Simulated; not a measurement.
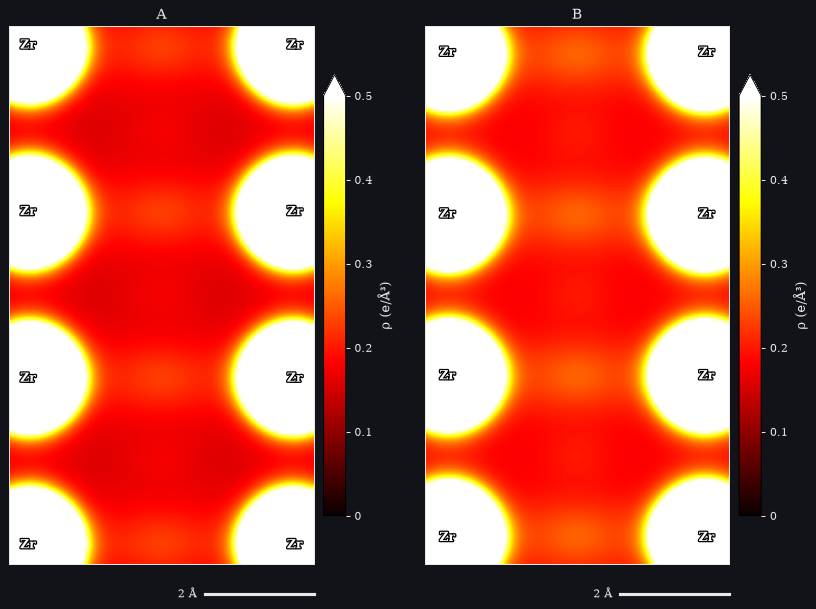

Zr. The valence pseudo-density of two cells that differ in size, on the (100) plane of each (indices in the axes of the calculation cell), at one length scale and on one colour scale; one has 19.4 and the other 21.2 Å³ an atom.

Computed with an electronic-structure code, DFT PBEsol, scalar-relativistic, plane waves, PAW.

The larger cell:

```xyz
3
Lattice="4.8991 0.0000 0.0000 -2.4496 4.2428 0.0000 0.0000 0.0000 3.0594" Properties=species:S:1:pos:R:3 pbc="T T T"
Zr    2.4496    1.4142    1.5297
Zr    0.0000    2.8285    1.5297
Zr    0.0000    0.0000    0.0000
```

The smaller cell: a = 4.762 Å, b = 4.762 Å, c = 2.971 Å, α = 90.00°, β = 90.00°, γ = 120.00°.

> Which panel shows the smaller cell, and what does the compression change?

Panel B is the smaller cell, by 8 % in volume. From the larger cell to the smaller, one Zr–Zr contact goes from 3.06 to 2.97 Å, and the density at its midpoint from 0.19 to 0.22 e/Å³; the pressure goes from 5 to 17 GPa.

Of two timed runs behind this (PBEsol cell relaxation; inputs of 3 atoms), the shorter took 90 s of wall time and the longer 2.1 min, on one thread of Intel Xeon at 2.5 GHz (Skylake/Cascade Lake). The hosts were shared, so the times are rough. The program was a development build.
